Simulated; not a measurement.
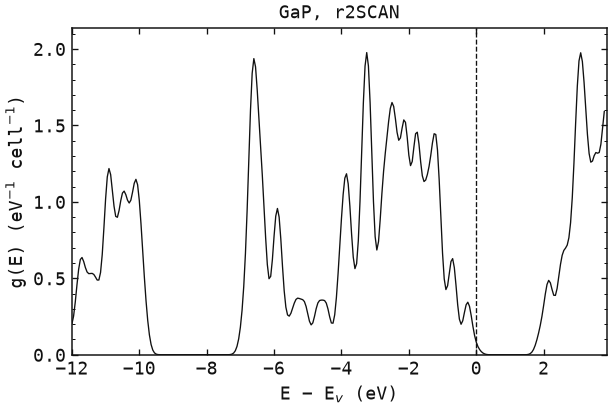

Write a caption that states what the plot shows.

Density of states of GaP, space group F-43m, 2 atoms in the cell, zincblende type. DFT, r2SCAN, plane waves, PAW, no spin polarisation, 8×8×8 k mesh, 500 eV cutoff. Energies are counted from the top of the valence band. The curve is built from the levels of the k mesh with Gaussians 0.3 eV wide, which also blur the band edges.

There is a gap; over the k points computed it is 1.89 eV (indirect; the smallest direct gap is 2.36 eV). The upper group of valence states starts about 7.0 eV under the valence-band top, with a gap beneath it; it holds about 6 electrons a cell.

Run time: the r2SCAN single point behind this (2 atoms in its input) needed 1.7 s of wall time on 2 threads of AMD EPYC 7R13 (Zen 3), with a peak memory of 0.63 GiB. The host was shared, so the time is rough. The program was a development build.
